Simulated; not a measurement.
System: VBr₃, space group Pm-3m (No. 221) (cell built by us, not taken from a database).

The given structure:
```yaml
crystal:
  lattice:
    - [5.16099, 0.00000, 0.00000]
    - [0.00000, 5.16099, 0.00000]
    - [0.00000, 0.00000, 5.16099]
  atoms:
    - { symbol: V, position: [0.00000, 0.00000, 0.00000] }
    - { symbol: Br, position: [0.50000, 0.00000, 0.00000] }
    - { symbol: Br, position: [0.00000, 0.00000, 0.50000] }
    - { symbol: Br, position: [0.00000, 0.50000, 0.00000] }
```

Input of one of the runs behind the figure:
```
crystal:
  lattice:
    - [5.1609872478, 0.0, 0.0]
    - [0.0, 5.1609872478, 0.0]
    - [0.0, 0.0, 5.1609872478]
  atoms:
    - { symbol: V, position: [0.0, 0.0, 0.0], spin: 2.13 }
    - { symbol: Br, position: [0.5, 0.0, 0.0] }
    - { symbol: Br, position: [0.0, 0.0, 0.5] }
    - { symbol: Br, position: [0.0, 0.5, 0.0] }
basis:
  ecutwfc: 420
  ecutrho_ratio: 4
kpoints:
  mp_grid: { grid: [4, 4, 4] }
hamiltonian:
  xc: pbe
  hubbard: { sites: [{ species: V, l: d, u_eff: 3.25 }] }
scf:
  occupations: { method: gaussian, width: 0.05 }
  lower_state_search: "off"
output:
  forces: true
  stress: true
  eigenvalues: true
  populations: true
  hubbard: { sites: [{ species: V, l: d }] }
magnetization:
  spin_polarized: true
```

Launched with:
```bash
dft run input.yaml --threads 2 --pin off --max-ram 2662MiB --backend cpu --events-out ev --progress --plain --runs-dir out
```

Method: plane-wave density functional theory, PAW datasets, Gaussian smearing 0.05 eV: several starts of the open shells under a Hubbard U at the geometry and magnetic order given; energies are counted from the lowest state found. Level: PBE+U, collinear spin. Hubbard U_eff: V 3.25 eV.

PAW set soft_2; wave cutoff 420 eV; k mesh of first row 4×4×4.

Key: 1 = carried from the relaxation (signs u) 2.1 μB; 2 = from atoms, symmetry kept, no search for lower states (signs u) 2.1 μB.

Describe the result: the energy relative to the first start of each start.

Among these starts the lowest is no. 1; no. 2 is 30.5 meV/atom higher.

```
start  energy relative to the first start (meV/atom)  largest moment (μB)  pressure (GPa)
no. 1                                            0.0                1.945            0.03
no. 2                                           30.5                2.289            1.00
```

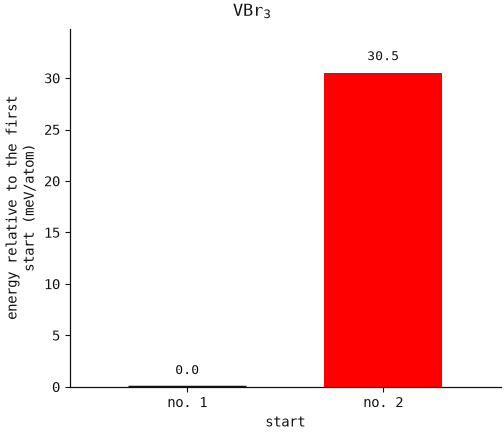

Time and hardware: of two of the runs behind this (PBE+U single point; inputs of 4 atoms), the shorter needed 4.1 s of wall time and the longer 6.3 s, on 2 threads of Arm Neoverse V2. The hosts were shared, and the program was a development build.
